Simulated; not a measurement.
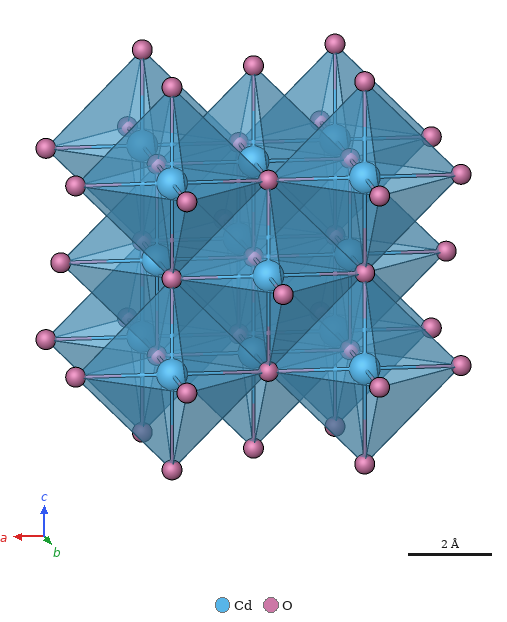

Fig. 1: The structure (polyhedral view of the cell 4 times as large as that of the calculation, set on its symmetry axes, seen at an oblique angle; polyhedra are completed across the faces of the cell). An atom can appear more than once, as a periodic image.

Run report: CdO, Wannier-function calculation

The run: Wannier-function calculation of CdO (Fm-3m, 2 atoms in the cell). Method and program: maximally localised Wannier functions of PBE bands, plane waves, PAW, no spin polarisation.

The structure was built on a prototype by a generator. The geometry comes from this level: r2SCAN. It belongs to a series of runs on one base structure; here: metal d and anion p.

## Input
```yaml
crystal:
  lattice:
    - [0.0, 2.3530013823, 2.3530013823]
    - [2.3530013823, 0.0, 2.3530013823]
    - [2.3530013823, 2.3530013823, 0.0]
  atoms:
    - { symbol: Cd, position: [0.0, 0.0, 0.0] }
    - { symbol: O, position: [0.5, 0.5, 0.5] }
kpoints:
  mp_grid: { grid: [8, 8, 8] }
  band_path:
    path:
      - [[0.0, 0.0, 0.0], [0.5, -8.932595532501e-35, 0.5], [0.625, 0.25, 0.625]]
      - [[0.375, 0.375, 0.75], [0.0, 0.0, 0.0], [0.5, 0.5, 0.5], [0.5, 0.25, 0.75], [0.5, -8.932595532501e-35, 0.5]]
    npoints: 10
hamiltonian:
  xc: pbe
scf:
  occupations: { method: fermi_dirac, width: 0.02 }
  n_extra_bands: 6
output:
  forces: false
  stress: false
  eigenvalues: true
  wannier:
    kmesh: [6, 6, 6]
    projections: [{ species: Cd, l: d, shell: 4 }, { species: O, l: p, shell: 2 }]
    minimise: true
    write_hr: true
    conv_tol: 1.0e-08
    max_iter: 3000
  write_density: true
  write_potential: true
  elf: true
  volumetric_format: npy
```

## File wannier.win
```
! dft wannier90 interface
! projections by site (counted from 0) and shell: 0 4D, 1 2P
! states of the run's bands (counted from 1): 6-13
! their least projectability: 0.6991
num_bands = 8
num_wann  = 8
num_iter  = 2000
conv_tol = 1e-8
conv_window = 5
guiding_centres = true
write_hr = true

begin unit_cell_cart
Ang
                      0.0             2.3530013823             2.3530013823
             2.3530013823                      0.0             2.3530013823
             2.3530013823             2.3530013823                      0.0
end unit_cell_cart

begin atoms_frac
Cd                       0.0                      0.0                      0.0
O                        0.5                      0.5                      0.5
end atoms_frac

mp_grid = 6 6 6
```

Run as:
```bash
dft run input.yaml --threads 4 --pin off --max-ram 3686MiB --backend cpu --events-out ev --progress --plain --runs-dir out
```

## The program's output
```
scf.n_extra_bands = 6 over 13 filled bands (N_el = 26.0): the run solves 19 bands
Engine: dft, aarch64-unknown-linux-gnu
Pseudopotentials: kind: paw
Pseudopotential: Cd, paw, valence charge 20, recommended cutoff 420 eV (normal), Cd.paw
Pseudopotential: O, paw, valence charge 6, recommended cutoff 420 eV (normal), O.paw
Functional definition: PBE
  parameter kappa = 0.804
  parameter beta = 0.06672455060314922
  exchange = pbe_x(kappa = kappa, mu = beta*pi^2/3)
  correlation = pbe_c(beta = beta)
Crystal: 2 atoms, lattice volume = 26.055 Å³
Basis set: ecut = 420 eV, 531 PW (Γ)
Bands: 19, of which v1, the nominal top of the filled ones, is band 13 counted from 1 (12 counted from 0)
Symmetry: 48 space group operations
Space group: Fm-3m (ITA 225), of the structure as read, at distance tolerance 3.0e-5 Å
k-points: 29 of 512
Non-local potential: Cd, projectors of the file, l = 0: 3, l = 1: 2, l = 2: 2, l = 3: 1
Non-local potential: O, projectors of the file, l = 0: 2, l = 1: 2, l = 2: 1
PAW form: soft (Blöchl's): semilocal exchange-correlation on the pseudo side does not see the compensation charge
PAW one-centre angular grid: Cd, 590 points (default); XC on 64 Gauss nodes
PAW one-centre angular grid: O, 110 points (default); XC on 64 Gauss nodes
Initial density: superposition of atomic densities (neutral atoms: chi_scale 0, normalization atom), corrected by the library's trained network
Initial wavefunctions: pseudopotential atomic-orbital guess
Functional: x = pbe(κ = 0.804, μ = 0.2195149727645171), c = pbe(β = 0.06672455060314922)
SCF iter   1: F=—  HF=-8821.424128 eV  |F-HF|=—  |Δ(HF+E_count)|=         —  Δρ=1.00e-3  dr2=1.33e-4  ethr=1.77e-3  ⟨swp⟩=5.0  Hψ=2471  notcnv=0
preconditioner: auto → none  [insulator: Δε(μ)=0.950 eV  Ē_g=18.550 eV  σ=0.020 eV  W_gap=0.90  n_scr=14 (ndim 8)  ℏωp=30.9 eV  f_vac=0.002  D(μ)=0.18/eV (n_scr^D=0)  ε∞_Penn≈3.8]
SCF iter   2: F=—  HF=-8821.424420 eV  |F-HF|=—  |Δ(HF+E_count)|=   2.92e-4  Δρ=3.43e-4  dr2=6.80e-6  ethr=5.10e-7  ⟨swp⟩=2.9  Hψ=1190  notcnv=0  defer=24
SCF iter   3: F=—  HF=-8821.424500 eV  |F-HF|=—  |Δ(HF+E_count)|=   8.01e-5  Δρ=1.46e-4  dr2=1.28e-6  ethr=2.62e-8  ⟨swp⟩=2.2  Hψ=767  notcnv=0  defer=24
iter 4 did not close the SCF: its close was put off for the readings that it lacked (scf_convergence_deferred on its scf_iter line)
SCF iter   4: F=-8821.424508 eV  HF=-8821.424508 eV  |F-HF|=1.65e-8  |Δ(HF+E_count)|=   7.35e-6  Δρ=1.09e-5  dr2=1.44e-8  ethr=4.91e-9  ⟨swp⟩=2.0  Hψ=770  notcnv=0  defer=24
iter 5 did not close the SCF: its close was put off for the readings that it lacked (scf_convergence_deferred on its scf_iter line)
SCF iter   5: F=-8821.424508 eV  HF=-8821.424508 eV  |F-HF|=3.17e-10  |Δ(HF+E_count)|=   2.16e-8  Δρ=2.11e-6  dr2=5.68e-10  ethr=5.55e-11  ⟨swp⟩=2.0  Hψ=770  notcnv=0  defer=24
SCF iter   6: F=-8821.424508 eV  HF=-8821.424508 eV  |F-HF|=1.46e-11  |Δ(HF+E_count)|=  5.24e-10  Δρ=3.54e-7  dr2=3.06e-11  ethr=2.18e-12  ⟨swp⟩=3.9  Hψ=1851  notcnv=0
SCF 1 converged in 6 iterations: F = -8821.424508 eV  dr2 = 3.06e-11
  greatest PAW one-centre occupation: 1.000 electrons in one spin orbital (limit 2), on the Cd atom at site 0 (counted from 0), in its partial waves of l = 1
NSCF: frozen V_eff on 62 k-points
NSCF: frozen V_eff on 19 k-points
WARN: eigensolver did not converge in 2 slots of this pass, the one above among them; of largest residual over every band (k=9): 1 band(s) unlocked (lowest unlocked band 18, counted from 0; max residual 3.13e-6 eV among the unlocked bands, 3.13e-6 eV over every band); of lowest unlocked band (k=9): band 18
the Wannier pass solved 19 of the 216 points of its mesh, and has the states at the others by symmetry: states obtained by the crystal's operations at points that were solved too leave a residual of 3.77e-13 eV (read by the count's bands and the next), within 4.17e-6 eV
SCF converged after 6 iterations
Free energy (F): -8821.424508 eV
Harris-Foulkes:  -8821.424508 eV  (|F-HF|=1.46e-11)
Internal energy: -8821.424218 eV  (E = F + TS)
E sigma→0 (E₀):  -8821.424363 eV
Entropy (-TS):   -0.000290 eV (-0.145 meV/atom)
Fermi energy:    12.647707 eV
--- Per-component energies (eV) ---
  E_band       = -353.969883
  E_kinetic    = 679.959406
  E_local      = -3043.338890  (includes V_loc(G=0)·N_el)
  E_nonlocal   = 83.859201
  E_hartree    = 1409.954342
  E_xc         = -250.315487
  E_vxc        = -315.575535  (∫ρ·V_xc dr)
  E_paw        = -4243.099114  (= ΣΔE_a)
  E_vpaw       = -578.785033  (= ΣTr[D̂ρ^β])
  E_aug_tail   = 0.002389  (compensation charges beyond the density's cutoff)
  E_ewald      = -3458.446065
  E_smearing   = -0.000290  (= −TS)
  E_closure    = 0.000000  (closes the sum)
  Σ components = -8821.424508   (vs F -8821.424508, Δ=0.00e0)
--- Band table (eV; the first three rows and the last of 29) ---
  k-point 0: bands = ["-87.7970", "-48.8876", "-48.8876", "-48.8876", "-4.7207", "5.9133", "5.9133", "5.9133", "6.2149", "6.2149", "11.2607", "11.2607", "11.2607", "12.1887", "27.1219", "29.6142", "29.6142", "29.6142", "30.7171"]
  k-point 1: bands = ["-87.7968", "-48.8900", "-48.8880", "-48.8880", "-4.6158", "5.8484", "5.9252", "5.9252", "6.1279", "6.1279", "10.1317", "11.4718", "11.4718", "13.5509", "25.5518", "28.3784", "28.3784", "28.7664", "31.1402"]
  k-point 2: bands = ["-87.7965", "-48.8957", "-48.8888", "-48.8888", "-4.3498", "5.5915", "5.6975", "5.6975", "6.2153", "6.2153", "9.1764", "11.9544", "11.9544", "15.2261", "22.7815", "26.4527", "26.4527", "29.0567", "32.0322"]
  k-point 28: bands = ["-87.7957", "-48.8985", "-48.8985", "-48.8941", "-3.9833", "5.7274", "5.7904", "5.7904", "6.5967", "6.7986", "9.6382", "9.6382", "10.7473", "18.6030", "21.5057", "21.5057", "23.3342", "31.0453", "31.0453"]
Wannier search: line search 1 of at most 3000: gauge-dependent spread (as the search counts it) 0.2436005 Å², largest recent change 3.7e-2 Å² and fall left 1.5e-5 Å² against conv_tol 1.0e-8 Å², 0 stops escaped
```

## File rho_z.tsv
```
# z_ang	rho[e/angstrom^3]
# format = dft-planar-average/11
# lattice	0.000000000	2.353001382	2.353001382
# lattice	2.353001382	0.000000000	2.353001382
# lattice	2.353001382	2.353001382	0.000000000
# sites	2
# site	48	0.000000000	0.000000000	0.000000000
# site	8	2.353001382	2.353001382	2.353001382
0.000000	2.173679e0
0.138652	2.068043e0
0.277304	1.784089e0
0.415956	1.404463e0
0.554608	1.025912e0
0.693260	7.245975e-1
0.831912	5.375053e-1
0.970564	4.666362e-1
1.109215	4.912507e-1
1.247867	5.748714e-1
1.386519	6.735438e-1
1.525171	7.486486e-1
1.663823	7.762373e-1
1.802475	7.486486e-1
1.941127	6.735438e-1
2.079779	5.748714e-1
2.218431	4.912507e-1
2.357083	4.666362e-1
2.495735	5.375053e-1
2.634387	7.245975e-1
2.773039	1.025912e0
2.911691	1.404463e0
3.050343	1.784089e0
3.188995	2.068043e0
```

## File v_z.tsv
```
# z_ang	v_es[eV]	v_tot[eV]
# format = dft-planar-average/11
# xc	pbe
# density_cutoff_ev	1680
# datasets	Cd=:simpson_from_first_knot:soft	O=:simpson_from_first_knot:soft
# lattice	0.000000000	2.353001382	2.353001382
# lattice	2.353001382	0.000000000	2.353001382
# lattice	2.353001382	2.353001382	0.000000000
# sites	2
# site	48	0.000000000	0.000000000	0.000000000
# site	8	2.353001382	2.353001382	2.353001382
0.000000	6.133715e0	-6.352573e0
0.138652	6.314177e0	-6.104506e0
0.277304	6.810757e0	-5.409861e0
0.415956	7.560533e0	-4.361643e0
0.554608	8.459508e0	-3.129197e0
0.693260	9.487875e0	-1.801928e0
0.831912	1.033130e1	-7.391546e-1
0.970564	1.061308e1	-3.370287e-1
1.109215	1.058796e1	-3.357673e-1
1.247867	1.040393e1	-5.664867e-1
1.386519	1.002607e1	-1.034364e0
1.525171	9.642525e0	-1.504847e0
1.663823	9.495471e0	-1.687482e0
1.802475	9.642525e0	-1.504847e0
1.941127	1.002607e1	-1.034364e0
2.079779	1.040393e1	-5.664867e-1
2.218431	1.058796e1	-3.357673e-1
2.357083	1.061308e1	-3.370287e-1
2.495735	1.033130e1	-7.391546e-1
2.634387	9.487875e0	-1.801928e0
2.773039	8.459508e0	-3.129197e0
2.911691	7.560533e0	-4.361643e0
3.050343	6.810757e0	-5.409861e0
3.188995	6.314177e0	-6.104506e0
```

## File wannier.spreads.toml
```
omega_i_ang2 = 6.33891571159964
omega_d_ang2 = 0.00000000000000000000000000030113419192240247
omega_od_ang2 = 0.22070379662035677
omega_total_ang2 = 6.559619508219996
least_projectability = 0.6990732966403204
b_vectors_match_mmn = true
n_iter = 59
converged = true
rejected_fitted_steps = 0

[[wannier]]
r = [-0.00000000000000012598105181828355, -0.00000000000000022302615604741746, 0.00000000000000021691707945815352]
spread = 0.5818292766160669

[[wannier]]
r = [0.00000000000000005581006754843496, -0.000000000000000031300508689857805, -0.00000000000000008260493720319253]
spread = 0.588146160779328

[[wannier]]
r = [-0.00000000000000022971700465105917, -0.00000000000000021955167673897569, 0.000000000000000047649230900272617]
spread = 0.5883266056428701

[[wannier]]
r = [-0.00000000000000042479795048995184, 0.000000000000000338358123058654, -0.000000000000000033220356604551436]
spread = 0.5904575997799645

[[wannier]]
r = [-0.00000000000000029331935779382995, 0.00000000000000003634350179588522, -0.0000000000000007273166475254185]
spread = 0.5905030241367396

[[wannier]]
r = [2.3530013823000027, 2.353001382300003, 2.353001382300002]
spread = 1.2067787182367127

[[wannier]]
r = [2.353001382300002, 2.353001382300003, 2.353001382300002]
spread = 1.2067788080343718

[[wannier]]
r = [2.3530013823000013, 2.3530013823000018, 2.3530013823000018]
spread = 1.2067993149937628

[[curvature_check]]
after_line_search = 8
omega_tilde_before_ang2 = 0.243571573315743
krylov_steps = 62
lowest_ritz_value_ang2 = -0.002548069227738324
residual_ang2 = 7.769112966128347e-21
settled = true
first_negative_step = 2
curvature_along_ang2 = -0.0019747871627697837
angle_rad = 1.5707963267948966
omega_tilde_after_ang2 = 0.24243445690913235
outcome = "escaped"

[[curvature_check]]
after_line_search = 59
omega_tilde_before_ang2 = 0.22070379662035677
krylov_steps = 40
lowest_ritz_value_ang2 = 1.5964243320286843e-5
residual_ang2 = 1.886119242793961e-13
settled = true
outcome = "no-negative-curvature"
```

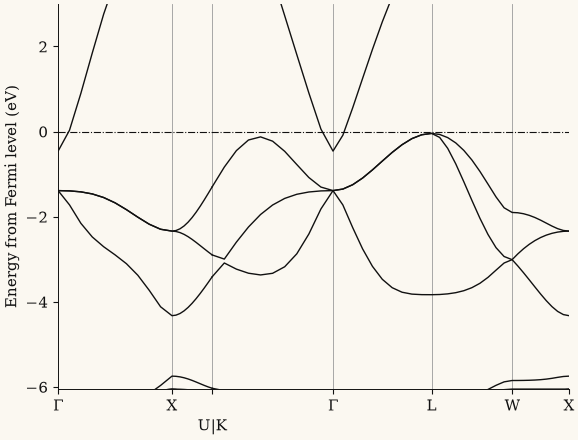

Fig. 2: Band structure along Γ–X–U|K–Γ–L–W–X, with energies from the Fermi level. Bands cross the Fermi level: a metal at this level of theory.

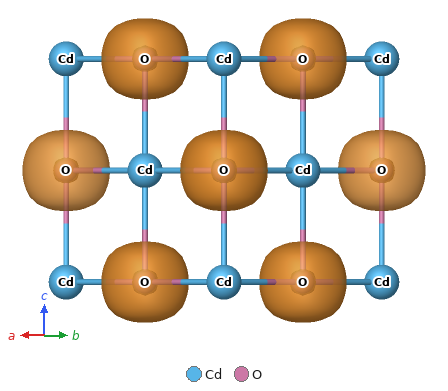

Fig. 3: Isosurface of the ELF at 0.6 (orange), seen along [110]. Core shells and regions of very low density are left out. Sticks mark near contacts. The outline is the cell set on symmetry axes. In a PAW calculation such maps are meaningful between the atoms, not at the nuclei.

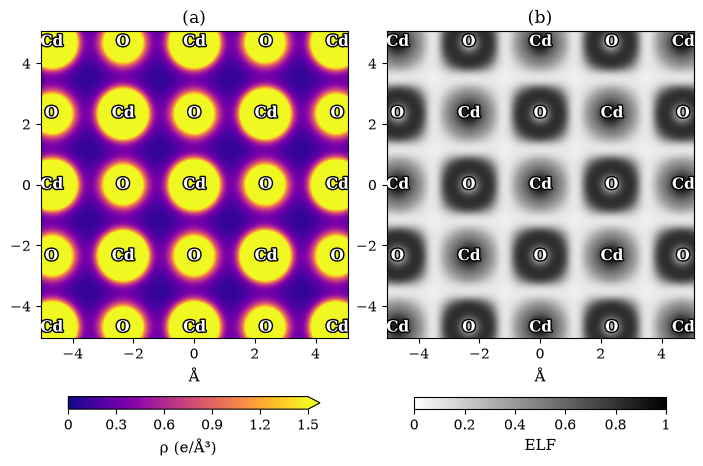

Fig. 4: (a) valence charge density (pseudo); (b) electron localisation function on the (001) plane of the conventional cell. Atoms in the plane: Cd and O. Away from the nuclei the density in this plane falls to 0.1 e/Å³ at its lowest. The strong features right at Cd lie inside the PAW spheres (semicore, d or f shells) and say nothing about bonding.

## Summary

- outcome: converged
- space group (tolerance 0.01 Å): Fm-3m (225)
- electrons treated: 26
- free energy: −8821.4245 eV
- total spread of the Wannier functions: 6.560 Å²
- Fermi energy: 12.648 eV
- band gap: none (metallic)
- hardware: 4 threads of Arm Neoverse V2, 24 GiB of memory available, shared host
- wall time: 1.1 s (CPU time 3.3 s)
- peak memory: 0.29 GiB

## Remarks

Warnings of the run: the eigensolver left some states unconverged.
